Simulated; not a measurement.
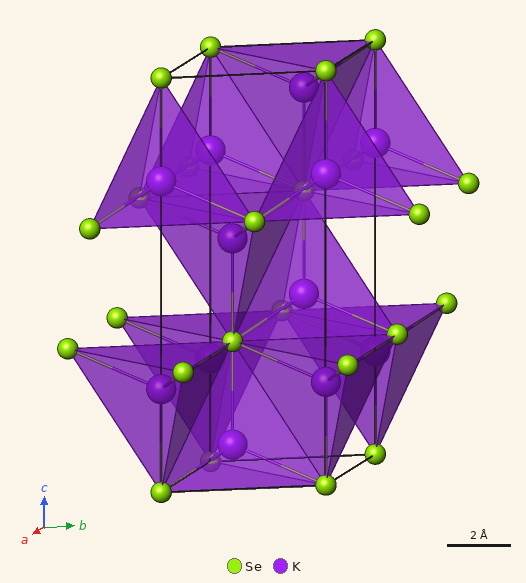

View slightly off an axis, drawn as a polyhedral model. The edges of the conventional unit cell are marked. A few atoms beyond the faces are included.

K2Se, space group R-3m (No. 166), a = 5.431 Å, b = 5.431 Å, c = 13.557 Å, α = 90.00°, β = 90.00°, γ = 120.00°. The cell started as a structure type filled with these elements by a generator (whether the compound takes this form wasn't checked). The cell was then strained or its atoms displaced on purpose. It went into a calculation with the program.

This one geometry was computed with an electronic-structure code (DFT, plane waves, PAW) at three levels of theory: HSE06, PBE and r2SCAN. It was relaxed with r2SCAN and then strained.

> How does the band gap change with the level of theory?

PBE: a gap of 2.09 eV, indirect; r2SCAN: a gap of 2.49 eV, indirect; HSE06: a gap of 2.95 eV, indirect.

> Collect the results in a table.

| level | cutoff (eV) | k-mesh of the run's cell | gap (eV) | pressure (GPa) |
| --- | --- | --- | --- | --- |
| HSE06 | 420 | 4×4×4 | 2.95 | -0.2 |
| PBE | 420 | 6×6×6 | 2.09 | 0.1 |
| r2SCAN | 500 | 6×6×6 | 2.49 | -0.3 |

Gaps are taken on the k-mesh, the band path or extra points of each run.

Wall-clock times with 3 atoms in the input: PBE single point, 1.4 s; r2SCAN single point, 3.3 s; HSE06 single point, 26 s. They ran on 4 threads (processor not recorded). Each time covers all that its run computed. The program was a development build.
